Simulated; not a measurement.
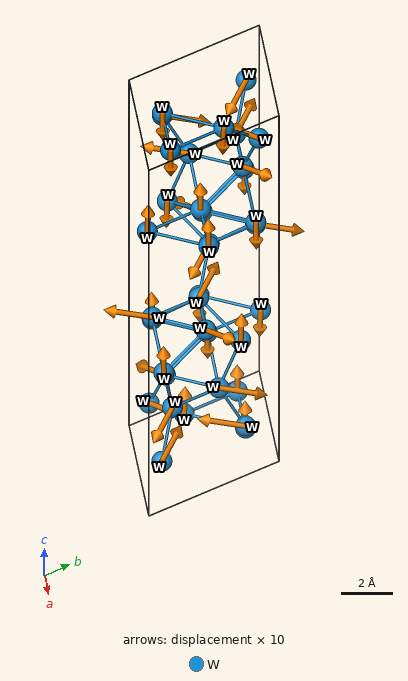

A relaxation of crystalline W (built on the alpha-boron_166 type) (coarse preliminary run). The starting structure is drawn; orange arrows show the displacements (the part carried along by the change of the cell is left out), magnified 10 times.

Style: ball-and-stick. Shown: the conventional cell (3 times the calculation's cell), from a free direction. Lengths and directions refer to the drawn axes.

Case: alpha-boron type (R-3m, No. 166).

Method: DFT r2SCAN, scalar-relativistic, plane waves, PAW.

Input file:
```yaml
crystal:
  lattice:
    - [3.253668257, 1.8785062441, 5.5488128798]
    - [-3.253668257, 1.8785062441, 5.5488128798]
    - [0.0, -3.757012488, 5.5488128798]
  atoms:
    - { symbol: W, position: [0.01019, 0.65361, 0.01019] }
    - { symbol: W, position: [0.01019, 0.01019, 0.65361] }
    - { symbol: W, position: [0.65361, 0.01019, 0.01019] }
    - { symbol: W, position: [0.98981, 0.34639, 0.98981] }
    - { symbol: W, position: [0.34639, 0.98981, 0.98981] }
    - { symbol: W, position: [0.98981, 0.98981, 0.34639] }
    - { symbol: W, position: [0.22118, 0.6306, 0.22118] }
    - { symbol: W, position: [0.22118, 0.22118, 0.6306] }
    - { symbol: W, position: [0.6306, 0.22118, 0.22118] }
    - { symbol: W, position: [0.77882, 0.3694, 0.77882] }
    - { symbol: W, position: [0.3694, 0.77882, 0.77882] }
    - { symbol: W, position: [0.77882, 0.77882, 0.3694] }
basis:
  ecutwfc: 500
kpoints:
  mp_grid: { grid: [3, 3, 3] }
hamiltonian:
  xc: r2scan
scf:
  occupations: { method: gaussian, width: 0.1 }
  lower_state_search: "off"
output:
  forces: true
  stress: true
  eigenvalues: true
relax:
  adjacent_minimum: "off"
  f_tol: 0.04
  max_steps: 70
  cell: { stress_tol: 0.4 }
```

> What happened in the run?

The energy falls by 1777 meV per atom in 13 accepted moves (15 points after the start). Largest force component: 8.7 eV/Å at the start, 0.021 eV/Å at the end. Pressure: 94.20 GPa at the start and 0.05 GPa at the end. The SCF was repeated twice at an unchanged geometry on a basis and grid sized afresh for the cell, which shifted the energy by 11.1 meV per atom at most. The largest moves relative to the cell, 0.20 Å, are those of W1, W2, W3, W4, W5 and W6. W2 goes roughly along [1 2 0]. Cell: a = b 6.507 → 6.282 Å (−3.5 %), c 16.646 → 22.687 Å (+36.3 %). Volume +27.0 %. Some distances before and after: W1–W7 2.382 → 3.267 Å, W1–W4 2.211 → 2.608 Å, W1–W2 2.320 → 2.583 Å, W1–W11 2.391 → 2.645 Å. Near contacts open: W1–W7 (2.38 → 3.27 Å), W2–W8 (2.38 → 3.27 Å), W3–W9 (2.38 → 3.27 Å), W4–W10 (2.38 → 3.27 Å). Bond angles that change, for instance: W4–W8–W10 60.1° → 78.0°, W11–W1–W12 107.0° → 89.3°, W10–W8–W11 108.9° → 93.9°. The space group stays R-3m (No. 166).

The r2SCAN cell relaxation behind this (12 atoms in its input) took 1.8 min of wall time on 4 threads (processor not recorded). The program was a development build.
